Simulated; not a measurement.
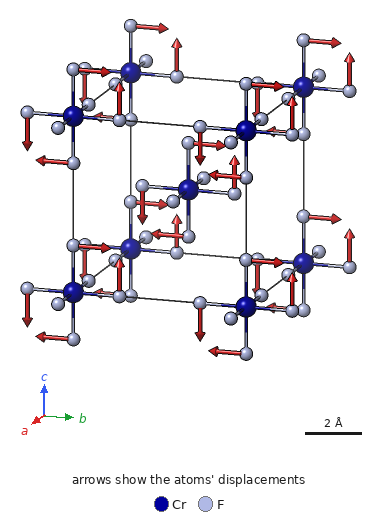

One vibrational mode of crystalline CrF6 (a generated structure) at the zone centre. The red arrows are the displacements of the atoms (eigenvector over the root of the mass), of arbitrary overall length and sign. Style: ball-and-stick. Shown: the conventional cell (2 times the calculation's cell), slightly off an axis. Lengths and directions refer to the drawn axes.

Computed with an electronic-structure code, DFT PBE, scalar-relativistic, plane waves, PAW. Set-up: plane-wave cutoff 420 eV; k-point mesh 6 × 6 × 6; occupations fixed; no spin polarisation.

Frequencies are those without the non-analytic (LO–TO) term.

Question: What mode is this, and where does it lie in the spectrum?

Answer: This is the T₂g mode (triply degenerate; one member of the set is drawn) at 10.4 THz, optical level 4 of 7, counted from below (1 lower level is imaginary, so the structure is unstable), Raman-active by symmetry. The Cr atoms stay at rest; atoms of one kind move against one another, with no net shift of their sublattice; the Cr–F bond lengths don't change to first order, so for these it is a bending, tilting or sliding motion.

The PBE phonon run behind this took 8.2 min on one thread of Intel Xeon Platinum 8488C (Sapphire Rapids), with a peak memory of 1.5 GiB. The command was `dft run input.yaml --threads 1 --pin off --max-ram 2048MiB --backend cpu --events-out ev --progress --plain --runs-dir out`. The host was shared with other jobs. The program was a development build.
